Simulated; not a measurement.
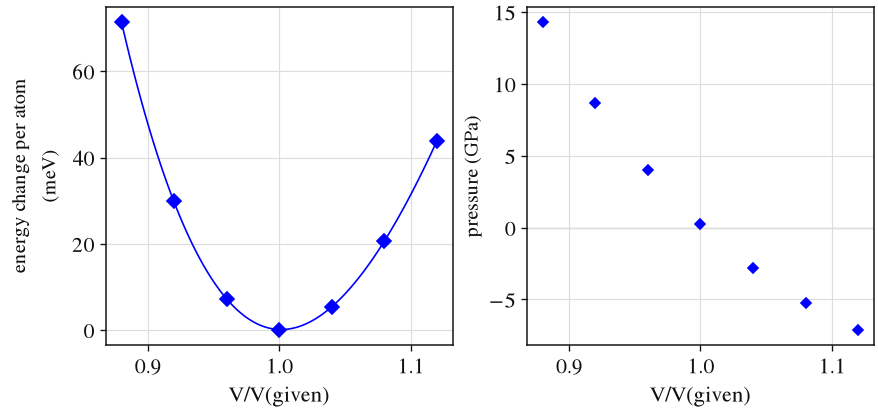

The plot gives the computed energy change per atom and pressure against V/V(given) for Si, space group Fm-3m (No. 225).

The given structure:
```cif
data_structure
_symmetry_space_group_name_H-M 'P 1'
_symmetry_Int_Tables_number 1
_cell_length_a 2.7416
_cell_length_b 2.7416
_cell_length_c 2.7416
_cell_angle_alpha 60.000
_cell_angle_beta 60.000
_cell_angle_gamma 60.000
_cell_volume 14.57
loop_
_atom_site_label
_atom_site_type_symbol
_atom_site_fract_x
_atom_site_fract_y
_atom_site_fract_z
_atom_site_occupancy
Si1 Si 0.00000 0.00000 0.00000 1
```

Calculation: plane-wave DFT, scalar-relativistic PAW made under PBE with cores redone for the functional, no dispersion; the given relaxed cell is scaled uniformly, energy at zero smearing counts from the unscaled cell, pressure at the given Fermi-Dirac smearing is positive in compression. Level: revPBE, no spin polarisation.

wave cutoff 420 eV; smearing width 0.1 eV; k mesh 16×16×16.

V(given) is 14.57 Å³/atom.

Give the values behind the plot as a table.

```tsv
V/V(given)	energy change per atom (meV)	pressure (GPa)
0.88	71.34	14.30
0.92	29.83	8.68
0.96	7.14	4.04
1.00	0.00	0.25
1.04	5.40	-2.80
1.08	20.72	-5.22
1.12	43.76	-7.12
```

Time and hardware: 7 timed runs behind this (revPBE equation of state) needed 0.72 to 1.2 s of wall time each (median 0.82 s), on 2 threads of Intel Xeon Platinum 8488C (Sapphire Rapids). The hosts were shared, and the program was a development build.
